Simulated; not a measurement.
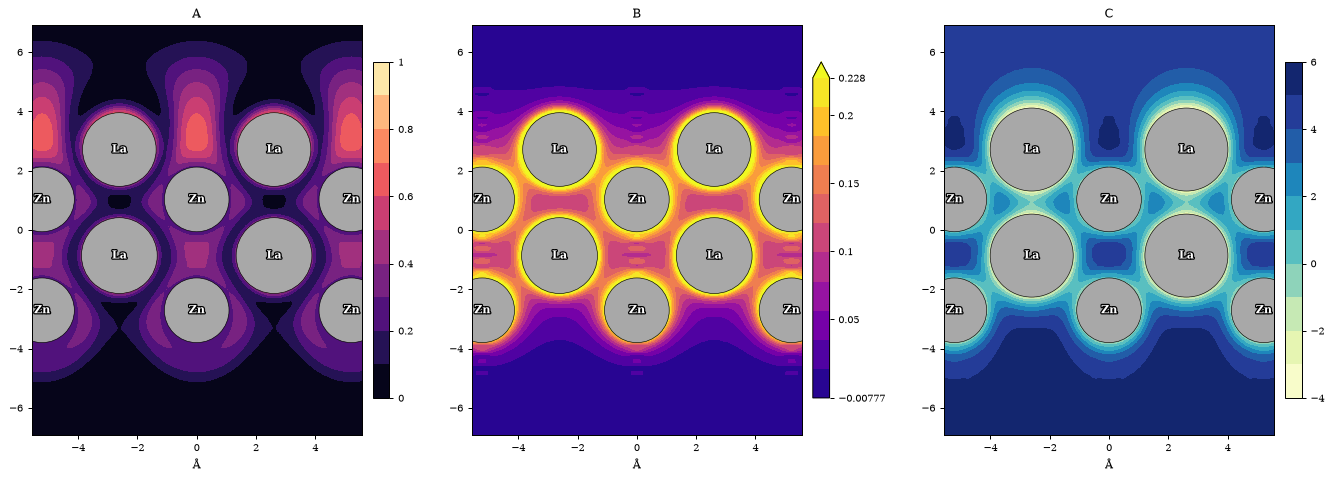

LaZn (slab): 3 fields on the (110) plane of the calculation cell, a cut from vacuum to vacuum, with unlabelled colour scales. Grey discs cover the atomic cores.

Built by placing these elements on a known structure type.

Level of theory: DFT PBEsol, scalar-relativistic, plane waves, PAW.

Q: Match the panels to the quantities (electron localisation function, electrostatic potential energy of an electron and valence pseudo-density).

A: Panel A: electron localisation function. Panel B: valence pseudo-density. Panel C: electrostatic potential energy of an electron (low next to the atoms, rising into the space between them). From the grid: La–Zn (3.10 Å): the density is about 0.18 e/Å³ at the midpoint; the ELF is about 0.20 at the midpoint; no shared electron pair shows on this line. La–La (3.58 Å): ρ at the midpoint is about 0.1 e/Å³; the ELF is about 0.05 at the midpoint; no localised pair shows between them.

Timing: the PBEsol relaxation behind this (4 atoms in its input) took 24 s of wall time on 2 threads of Arm Neoverse V2, with a peak memory of 0.54 GiB. The host was shared with other jobs. The program was a development build.
